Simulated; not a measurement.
Geometry relaxation, with input and output: Gd (part 1 of 2)

Gd (2 atoms in the cell), computed with DFT, PBE, PAW with the program's default frozen-core files, scalar-relativistic, spin-polarised.

Its volume is 0.80 times that of the source entry. It belongs to a series of runs on one base structure; here: shape and atoms relaxed at 0.8 of the volume. Figures and captions count atoms from 1; the log counts them from 0 in places.

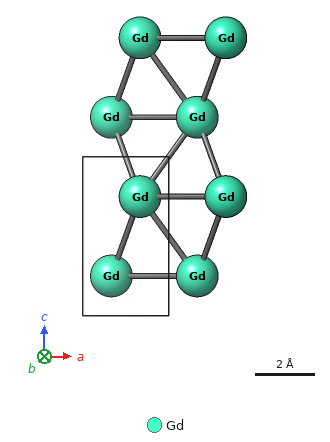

Figure 1. The structure as given in the input (ball-and-stick view of the cell of the calculation, repeated 2 × 1 × 2, along the b axis). An atom can appear more than once, as a periodic image. Near neighbours in the periodic cell (some may lie outside the picture): Gd has 12 Gd at 3.34 to 3.39 Å.

Summary

| quantity | value |
| --- | --- |
| outcome | converged |
| space group (tolerance 0.01 Å) | P6₃/mmc (194) |
| electrons treated | 36 |
| free energy | −18664.0722 eV |
| Fermi energy | 15.425 eV |
| net moment of the cell | 14.98 μB |
| integrated absolute moment | 14.98 μB |
| pressure | 10.48 GPa |
| final volume | 53.81 Å³ |
| largest force (length of the vector) at the end | under 0.001 eV/Å |
| final cell | a = 3.381 Å, b = 3.381 Å, c = 5.437 Å, α = 90.00°, β = 90.00°, γ = 120.00° |
| hardware | 1 thread of Arm Neoverse V2, 112 GiB of memory available, shared host |
| wall time | 41 s |
| peak memory | 0.47 GiB |

Notes

The electronic state found may not be the lowest one. Warnings of the run: another magnetic order may lie lower. The cell is under a pressure of 10.5 GPa at this level, so it is not at its volume of zero pressure.

Input
```yaml
crystal:
  lattice:
    - [3.3853347427, 0.0, 0.0]
    - [-1.6926673714, 2.9317858874, 0.0]
    - [0.0, 0.0, 5.4214812742]
  atoms:
    - { symbol: Gd, position: [0.3333333333, 0.6666666667, 0.25], spin: 7.0 }
    - { symbol: Gd, position: [0.6666666667, 0.3333333333, 0.75], spin: 7.0 }
magnetization:
  spin_polarized: true
kpoints:
  mp_grid: { grid: [12, 12, 7] }
scf:
  occupations: { method: fermi_dirac, width: 0.05 }
hamiltonian:
  xc: pbe
  pseudopotentials: { kind: paw }
output:
  forces: true
  stress: true
  write_density: true
  write_potential: true
  elf: true
  volumetric_format: npy
relax:
  f_tol: 0.005
  max_steps: 30
  cell: { stress_tol: 0.11, fix: [volume] }
```

Command:
```bash
dft run input.yaml --threads 1 --pin off --max-ram 3072MiB --backend cpu --events-out ev --progress --plain --runs-dir out
```

Output
```
Engine: dft, aarch64-unknown-linux-gnu
Pseudopotentials: kind: paw
Pseudopotential: Gd, paw, valence charge 18, recommended cutoff 420 eV (normal), Gd.paw
Functional definition: PBE
  parameter kappa = 0.804
  parameter beta = 0.06672455060314922
  exchange = pbe_x(kappa = kappa, mu = beta*pi^2/3)
  correlation = pbe_c(beta = beta)
Crystal: 2 atoms, lattice volume = 53.809 Å³
Basis set: ecut = 420 eV, 1087 PW (Γ), exchange–correlation on 48×48×80 points (8 copies of the dense FFT grid, shifted against one another)
Bands: 30, of which v1, the nominal top of the filled ones, is band 18 counted from 1 (17 counted from 0)
Symmetry: 24 space group operations
Space group: P63/mmc (ITA 194), of the structure as read, at distance tolerance 3.8e-5 Å
Magnetic group: BNS 194.263 (UNI 1493), of the structure as read, at distance tolerance 3.8e-5 Å
k-points: 76 of 1008
Non-local potential: Gd, projectors of the file, l = 0: 3, l = 1: 2, l = 2: 2, l = 3: 3
PAW form: soft (Blöchl's): semilocal exchange-correlation on the pseudo side does not see the compensation charge
PAW one-centre angular grid: Gd, 590 points (default); XC on 64 Gauss nodes
Initial density: superposition of atomic densities (chi_scale 0.1, normalization cell)
Starting moments: Σ|m| = 14 μB on 2 of 2 sites
Initial wavefunctions: pseudopotential atomic-orbital guess
Functional: x = pbe(κ = 0.804, μ = 0.2195149727645171), c = pbe(β = 0.06672455060314922)
iter 1 solved again at ethr=2.00e-3 eV; its pass at ethr=3.10e-3 eV (dr2=7.20e-1 eV) is discarded
SCF iter   1: F=—  HF=-18663.575346 eV  |F-HF|=—  |Δ(HF+E_count)|=         —  Δρ=3.67e-2 (↑4.89e-3 ↓3.67e-2)  dr2=7.18e-1  dr2_m=1.63e-1  M=14.212 μB ∫|m|=14.212 μB  β_m=0.30  ethr=2.00e-3  ⟨swp⟩=1.0  Hψ=22579  notcnv=0
Mixer restart at iter 1: flushing history
preconditioner: auto → Kerker (q_TF=auto, 2.552 Å⁻¹)  [metal: Δε(μ)=0.016 eV  Ē_g=11.154 eV  σ=0.050 eV  W_gap=0.08  n_scr=22 (ndim 8)  ℏωp=28.6 eV  f_vac=0.000  D(μ)=5.16/eV (n_scr^D=66)]
spin=Collinear: Kerker preconditioning applied to the charge; magnetization (m = ρ↑ − ρ↓) channel mixes plain (no charge-response kernel on spin).
SCF iter   2: F=—  HF=-18663.741125 eV  |F-HF|=—  |Δ(HF+E_count)|=   1.66e-1  Δρ=2.98e-2 (↑5.31e-3 ↓2.98e-2)  dr2=4.10e-1  dr2_m=1.32e-1  M=14.272 μB ∫|m|=14.272 μB  β_m=0.46  ethr=1.99e-3  ⟨swp⟩=2.9  Hψ=7704  notcnv=0
SCF iter   3: F=—  HF=-18663.991427 eV  |F-HF|=—  |Δ(HF+E_count)|=   2.50e-1  Δρ=1.56e-2 (↑4.50e-3 ↓1.56e-2)  dr2=1.96e-1  dr2_m=1.83e-2  M=14.487 μB ∫|m|=14.487 μB  β_m=0.52  ethr=1.14e-3  ⟨swp⟩=3.3  Hψ=9862  notcnv=0  defer=6
SCF iter   4: F=—  HF=-18664.058696 eV  |F-HF|=—  |Δ(HF+E_count)|=   6.73e-2  Δρ=3.20e-3 (↑1.96e-3 ↓3.20e-3)  dr2=4.21e-3  dr2_m=1.32e-3  M=14.670 μB ∫|m|=14.670 μB  β_m=0.76  ethr=5.45e-4  ⟨swp⟩=3.1  Hψ=10755  notcnv=0  defer=6
SCF iter   5: F=—  HF=-18664.068201 eV  |F-HF|=—  |Δ(HF+E_count)|=   9.50e-3  Δρ=1.41e-3 (↑1.16e-3 ↓1.41e-3)  dr2=7.55e-4  dr2_m=6.72e-4  M=14.753 μB ∫|m|=14.753 μB  β_m=0.88  ethr=1.17e-5  ⟨swp⟩=2.3  Hψ=9339  notcnv=0  defer=14
SCF iter   6: F=—  HF=-18664.070910 eV  |F-HF|=—  |Δ(HF+E_count)|=   2.71e-3  Δρ=4.60e-4 (↑4.48e-4 ↓4.60e-4)  dr2=2.13e-5  dr2_m=9.51e-5  M=14.843 μB ∫|m|=14.843 μB  β_m=0.94  ethr=2.10e-6  ⟨swp⟩=2.1  Hψ=8538  notcnv=0  defer=16
SCF iter   7: F=—  HF=-18664.071451 eV  |F-HF|=—  |Δ(HF+E_count)|=   5.41e-4  Δρ=3.54e-4 (↑3.32e-4 ↓3.54e-4)  dr2=1.46e-5  dr2_m=5.31e-5  M=14.882 μB ∫|m|=14.882 μB  β_m=0.97  ethr=5.93e-8  ⟨swp⟩=3.0  Hψ=8138  notcnv=0  defer=16
SCF iter   8: F=—  HF=-18664.071991 eV  |F-HF|=—  |Δ(HF+E_count)|=   5.40e-4  Δρ=1.22e-4 (↑4.72e-5 ↓1.22e-4)  dr2=1.21e-5  dr2_m=1.50e-6  M=14.966 μB ∫|m|=14.966 μB  β_m=0.98  ethr=4.05e-8  ⟨swp⟩=3.8  Hψ=10510  notcnv=0  defer=16
SCF iter   9: F=—  HF=-18664.072009 eV  |F-HF|=—  |Δ(HF+E_count)|=   1.86e-5  Δρ=2.49e-5 (↑2.11e-5 ↓2.49e-5)  dr2=3.12e-7  dr2_m=2.05e-7  M=14.968 μB ∫|m|=14.968 μB  β_m=0.99  ethr=3.37e-8  ⟨swp⟩=2.0  Hψ=7318  notcnv=0  defer=16
SCF iter  10: F=—  HF=-18664.072011 eV  |F-HF|=—  |Δ(HF+E_count)|=   1.34e-6  Δρ=1.12e-5 (↑3.08e-6 ↓1.12e-5)  dr2=5.17e-8  dr2_m=2.15e-8  M=14.971 μB ∫|m|=14.971 μB  β_m=1.00  ethr=8.68e-10  ⟨swp⟩=2.8  Hψ=7684  notcnv=0  defer=16
SCF iter  11: F=-18664.072011 eV  HF=-18664.072011 eV  |F-HF|=9.37e-9  |Δ(HF+E_count)|=   1.52e-7  Δρ=3.96e-6 (↑6.50e-7 ↓3.96e-6)  dr2=1.15e-8  dr2_m=1.66e-9  M=14.972 μB ∫|m|=14.972 μB  ethr=1.44e-10  ⟨swp⟩=7.0  Hψ=27896  notcnv=0
SCF 1 converged in 11 iterations: F = -18664.072011 eV  dr2 = 1.15e-8
  greatest PAW one-centre occupation: 1.000 electrons in one spin orbital (limit 2), on the Gd atom at site 1 (counted from 0), in its partial waves of l = 0
relax step   1: F+E_penalty+E_count = -18664.07201078 eV  Δ(F+E_penalty+E_count) = +0.000e0 eV  max|allowed force component| = 2.024e-17 eV/Å  Δτ_max = 0.0000 Å  P = +10.489 GPa  Ω = 53.809 Å³  fix = [volume]  reactions: volume +10.489 GPa  (11 SCF iters, dr2 threshold 1.00e-7 eV, accepted)
Initial density: handed on by an earlier stage of this run
Starting moments: Σ|m| = 14 μB on 2 of 2 sites; this step starts from the density that it was given
Initial wavefunctions: those handed on with the density
iter 1 solved again at ethr=1.88e-8 eV; its pass at ethr=3.10e-3 eV (dr2=6.76e-6 eV) is discarded
SCF iter   1: F=—  HF=-18664.072079 eV  |F-HF|=—  |Δ(HF+E_count)|=         —  Δρ=8.43e-4 (↑6.54e-4 ↓8.43e-4)  dr2=1.02e-5  dr2_m=2.75e-4  M=14.974 μB ∫|m|=14.974 μB  β_m=0.65  ethr=1.88e-8  ⟨swp⟩=3.3  Hψ=27424  notcnv=0
preconditioner: auto → Kerker (q_TF=auto, 2.552 Å⁻¹)  [metal: Δε(μ)=0.007 eV  Ē_g=11.570 eV  σ=0.050 eV  W_gap=0.03  n_scr=22 (ndim 8)  ℏωp=28.6 eV  f_vac=0.000  D(μ)=3.97/eV (n_scr^D=36)]
spin=Collinear: Kerker preconditioning applied to the charge; magnetization (m = ρ↑ − ρ↓) channel mixes plain (no charge-response kernel on spin).
SCF iter   2: F=—  HF=-18664.072196 eV  |F-HF|=—  |Δ(HF+E_count)|=   1.17e-4  Δρ=3.34e-4 (↑2.72e-4 ↓3.34e-4)  dr2=2.77e-6  dr2_m=4.47e-5  M=14.976 μB ∫|m|=14.976 μB  β_m=0.65  ethr=1.88e-8  ⟨swp⟩=2.0  Hψ=7358  notcnv=0
SCF iter   3: F=—  HF=-18664.072222 eV  |F-HF|=—  |Δ(HF+E_count)|=   2.61e-5  Δρ=2.23e-5 (↑1.96e-5 ↓2.23e-5)  dr2=3.18e-7  dr2_m=1.60e-7  M=14.977 μB ∫|m|=14.977 μB  β_m=0.78  ethr=7.70e-9  ⟨swp⟩=2.1  Hψ=7507  notcnv=0
SCF iter   4: F=—  HF=-18664.072223 eV  |F-HF|=—  |Δ(HF+E_count)|=   4.20e-7  Δρ=1.55e-5 (↑1.55e-5 ↓1.53e-5)  dr2=1.62e-7  dr2_m=7.53e-8  M=14.978 μB ∫|m|=14.978 μB  β_m=0.72  ethr=8.82e-10  ⟨swp⟩=2.0  Hψ=7386  notcnv=0
SCF iter   5: F=—  HF=-18664.072223 eV  |F-HF|=—  |Δ(HF+E_count)|=   2.12e-7  Δρ=1.00e-5 (↑8.52e-6 ↓1.00e-5)  dr2=2.65e-8  dr2_m=3.76e-8  M=14.979 μB ∫|m|=14.979 μB  β_m=0.86  ethr=4.50e-10  ⟨swp⟩=2.1  Hψ=7036  notcnv=0
SCF iter   6: F=-18664.072223 eV  HF=-18664.072223 eV  |F-HF|=1.96e-8  |Δ(HF+E_count)|=   2.89e-7  Δρ=8.40e-6 (↑5.26e-6 ↓8.40e-6)  dr2=1.77e-8  dr2_m=1.97e-8  M=14.980 μB ∫|m|=14.980 μB  ethr=7.36e-11  ⟨swp⟩=6.9  Hψ=27874  notcnv=0
SCF 2 converged in 6 iterations: F = -18664.072223 eV  dr2 = 1.77e-8
relax step   2: F+E_penalty+E_count = -18664.07222333 eV  Δ(F+E_penalty+E_count) = -2.126e-4 eV  max|allowed force component| = 6.939e-18 eV/Å  Δτ_max = 0.0000 Å  P = +10.479 GPa  Ω = 53.809 Å³  energy of the carried Pulay correction = -1.500e-7 eV  fix = [volume]  reactions: volume +10.479 GPa  (6 SCF iters, dr2 threshold 1.48e-7 eV, accepted)
Initial wavefunctions: pseudopotential atomic-orbital guess (no wavefunctions were taken with the density)
iter 1 solved again at ethr=2.78e-8 eV; its pass at ethr=3.10e-3 eV (dr2=1.00e-5 eV) is discarded
SCF iter   1: F=—  HF=-18664.072221 eV  |F-HF|=—  |Δ(HF+E_count)|=         —  Δρ=5.85e-6 (↑4.46e-6 ↓5.85e-6)  dr2=5.00e-9  dr2_m=1.21e-8  M=14.980 μB ∫|m|=14.980 μB  β_m=0.65  ethr=2.78e-8  ⟨swp⟩=4.1  Hψ=31338  notcnv=0
preconditioner: auto → Kerker (q_TF=auto, 2.552 Å⁻¹)  [metal: Δε(μ)=0.009 eV  Ē_g=11.570 eV  σ=0.050 eV  W_gap=0.05  n_scr=22 (ndim 8)  ℏωp=28.6 eV  f_vac=0.000  D(μ)=3.95/eV (n_scr^D=36)]
spin=Collinear: Kerker preconditioning applied to the charge; magnetization (m = ρ↑ − ρ↓) channel mixes plain (no charge-response kernel on spin).
SCF iter   2: F=—  HF=-18664.072221 eV  |F-HF|=—  |Δ(HF+E_count)|=   2.05e-7  Δρ=4.67e-6 (↑3.64e-6 ↓4.67e-6)  dr2=4.43e-9  dr2_m=7.63e-9  M=14.980 μB ∫|m|=14.980 μB  β_m=0.65  ethr=1.39e-11  ⟨swp⟩=3.3  Hψ=9353  notcnv=0
SCF iter   3: F=—  HF=-18664.072221 eV  |F-HF|=—  |Δ(HF+E_count)|=   5.67e-8  Δρ=2.44e-6 (↑2.13e-6 ↓2.44e-6)  dr2=6.45e-10  dr2_m=2.41e-9  M=14.980 μB ∫|m|=14.980 μB  β_m=0.68  ethr=1.23e-11  ⟨swp⟩=2.7  Hψ=7617  notcnv=0
SCF iter   4: F=—  HF=-18664.072221 eV  |F-HF|=—  |Δ(HF+E_count)|=   1.72e-8  Δρ=1.40e-6 (↑5.97e-7 ↓1.40e-6)  dr2=4.73e-10  dr2_m=3.56e-10  M=14.981 μB ∫|m|=14.981 μB  β_m=0.84  ethr=1.79e-12  ⟨swp⟩=3.3  Hψ=8464  notcnv=0
SCF iter   5: F=—  HF=-18664.072221 eV  |F-HF|=—  |Δ(HF+E_count)|=   1.73e-9  Δρ=2.25e-7 (↑9.05e-8 ↓2.25e-7)  dr2=3.26e-11  dr2_m=5.21e-12  M=14.981 μB ∫|m|=14.981 μB  β_m=0.83  ethr=1.32e-12  ⟨swp⟩=2.5  Hψ=7571  notcnv=0
SCF iter   6: F=-18664.072221 eV  HF=-18664.072221 eV  |F-HF|=7.28e-12  |Δ(HF+E_count)|=  4.73e-11  Δρ=8.57e-8 (↑4.82e-8 ↓8.57e-8)  dr2=4.02e-12  dr2_m=1.38e-12  M=14.981 μB ∫|m|=14.981 μB  ethr=1.00e-12  ⟨swp⟩=5.2  Hψ=21845  notcnv=0
SCF 3 converged in 6 iterations: F = -18664.072221 eV  dr2 = 4.02e-12
relax step   3: F+E_penalty+E_count = -18664.07222073 eV  Δ(F+E_penalty+E_count) = +2.596e-6 eV  max|allowed force component| = 8.674e-18 eV/Å  Δτ_max = 0.0000 Å  P = +10.481 GPa  Ω = 53.809 Å³  fix = [volume]  reactions: volume +10.481 GPa  stress off target by 6.18e-2 GPa on what of the cell is left free  SCF on the basis re-selected at this cell (its energy is not comparable with the rows above)  (6 SCF iters)
```

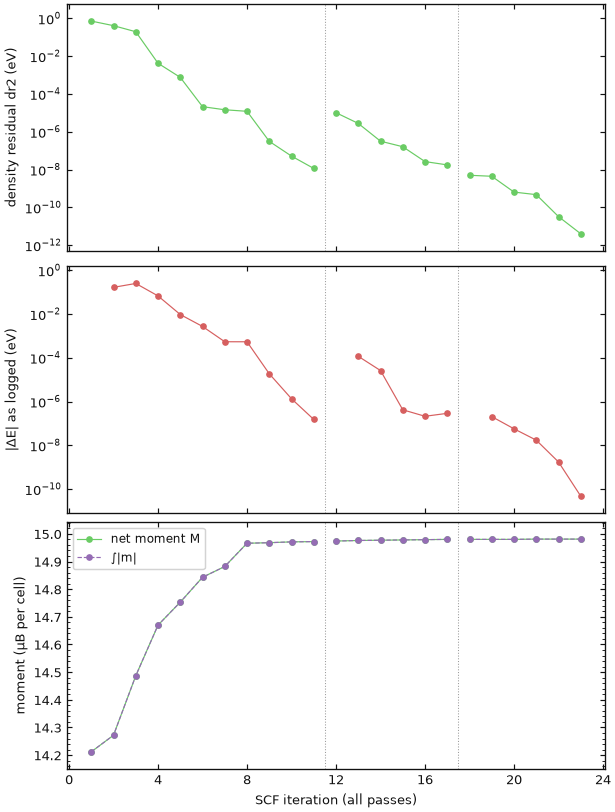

Figure 2. Convergence of the self-consistent field: density residual dr2, size of the energy change and magnetic moment against the SCF iteration. The dotted lines part the SCF passes of the relaxation: geometry steps, rejected trials and re-solves on a re-selected basis. The passes take 11, 6 and 6 iterations. The net moment goes from 14.2 to 15.0 μB per cell.

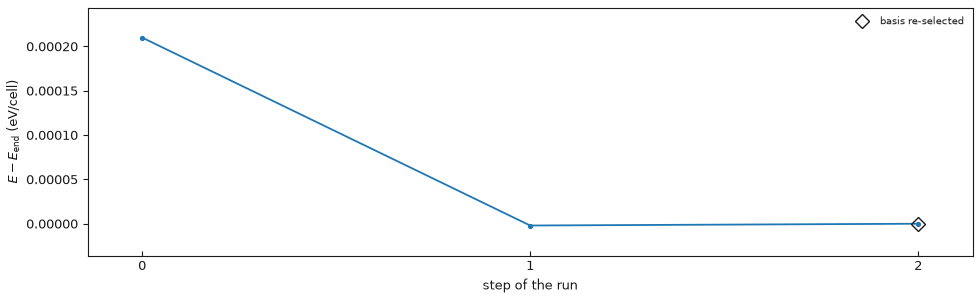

Figure 3. Progress of the relaxation, step by step (the first geometry is step 0 here and step 1 in the log). After 1 geometry step the energy has fallen by 0.2 meV per cell of the calculation. All forces vanish by symmetry, so only the cell relaxes. Pressure: 10.49 GPa at the start and 10.48 GPa at the end. The atoms keep their places relative to the cell (all moves are under 0.005 Å). Distances before and after: Gd1–Gd1 3.385 → 3.381 Å, Gd1–Gd2 3.342 → 3.346 Å. The space group stays P6_3/mmc (No. 194). A last SCF at the same geometry on a re-selected plane-wave basis shifts the energy by +0.0 meV per cell of the calculation. (Atoms are counted from 1 in the order of the input.)
